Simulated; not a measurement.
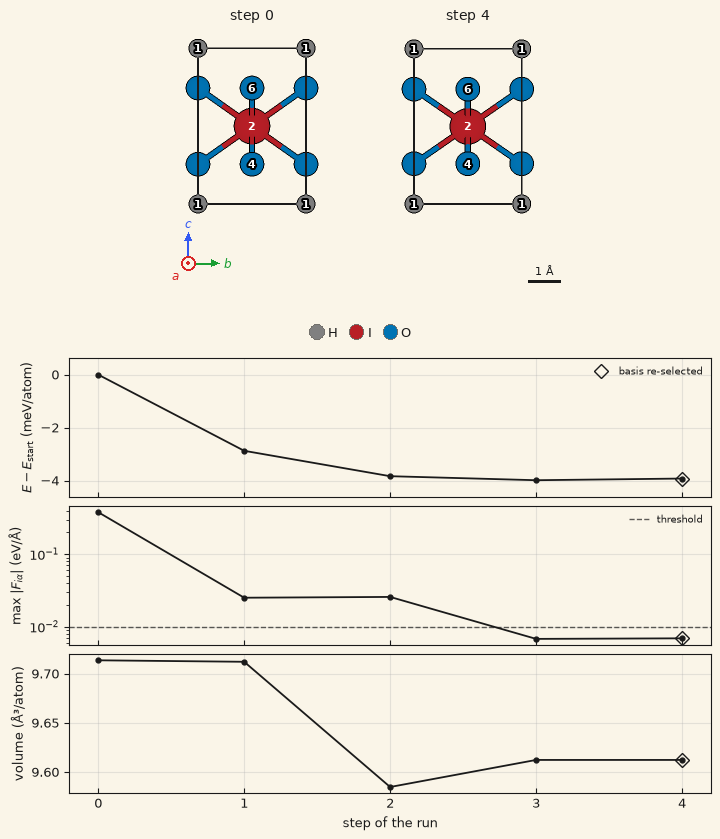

First and last geometry of a relaxation of solid HIO4 (built on the NaHoF4-123 type type), with the history of the run. A ball-and-stick model of the cell of the calculation, seen along the a axis.

Computed with an electronic-structure code, DFT, r2SCAN+rVV10, plane waves, PAW. Settings: plane-wave cutoff 500 eV; k-point mesh 6 × 6 × 6; occupations fermi dirac; smearing width 0.03 eV; no spin polarisation; cell and atoms relaxed; force threshold 0.01 eV/Å; at most 120 steps.

Q: Read the history and describe the run.

A: It converged. The energy falls by 3.9 meV per atom in 3 accepted moves (4 points after the start). Largest force component: 0.38 eV/Å at the start, 0.0069 eV/Å at the end. Pressure: −2.73 GPa at the start and −0.02 GPa at the end. The SCF was repeated once at an unchanged geometry on a basis and grid sized afresh for the cell, which shifted the energy by 0.1 meV per atom at most. The largest moves relative to the cell, 0.021 Å, are those of O atoms. I and H stay in place. Cell: a = b 3.432 → 3.422 Å (−0.3 %), c 4.947 → 4.927 Å (−0.4 %). Volume −1.0 %. Among the contacts that change: I–O 2.100 → 2.081 Å. The space group stays P4/mmm (No. 123). The run took 59 s on 2 threads of Arm Neoverse N1, on a shared host, peak memory 0.59 GiB.
